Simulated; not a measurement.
```xyz
12
Lattice="1.8793 0.0000 -1.8793 -1.8793 1.8793 0.0000 14.7351 14.7351 14.7351" Properties=species:S:1:pos:R:3 pbc="T T T"
Co    0.0000    0.0000    0.0000
Co    5.5381    5.5381    3.6588
Co    9.1970   11.0763    9.1970
Re    3.6838    3.6838    3.6838
Re    9.2218    9.2218    7.3425
Re   12.8807   14.7601   12.8807
Co    1.8294    3.7088    1.8295
Co    7.3675    7.3675    7.3675
Co   12.9056   12.9056   11.0263
Re    1.8543    1.8543   -0.0250
Re    5.5132    7.3925    5.5132
Re   11.0513   11.0513   11.0513
```

Space group R-3m; started from the CuPt (L1_1) prototype, which need not be the ambient phase; the SCF solution may not be the lowest one; spin-polarised.

Method: DFT PBE, scalar-relativistic, plane waves, PAW.

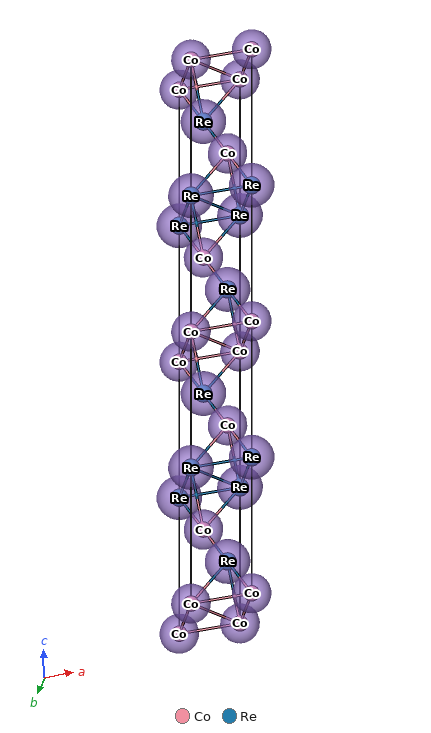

CoRe. Isosurface of the valence charge density (pseudo) at 1 e/Å³ (purple), seen at an oblique angle. Sticks mark near contacts.

**How is the density connected at this value?**

At this value the density breaks into separate islands; it holds about 75 % of the electrons treated as valence (semicore included). It bridges none of the near contacts. It is pinched off along the shortest Co–Re (2.62 Å), Re–Re (2.66 Å) and Co–Co (2.66 Å) contacts. On the grid the lowest density along these lines, outside the cores, is 0.38 e/Å³ (Co–Re, 2.62 Å), 0.5 e/Å³ (Re–Re, 2.66 Å) and 0.27 e/Å³ (Co–Co, 2.66 Å).

**How are the moments arranged in this solution?**

Antiferromagnetic in this solution, which needn't be the ground state, with nearest magnetic neighbours parallel and the sign changing further off; site moments Co: +1.0 μB (×3) and −1.0 μB (×3) in one cell of 12 atoms.

Time and hardware: the PBE cell relaxation behind this (4 atoms in its input) took 4.5 min on one thread of Arm Neoverse V1, with a peak memory of 0.92 GiB. Launch command: `dft run input.yaml --threads 1 --pin off --max-ram 2560MiB --backend cpu --events-out ev --progress --plain --runs-dir out`. The host was shared, and the program was a development build.
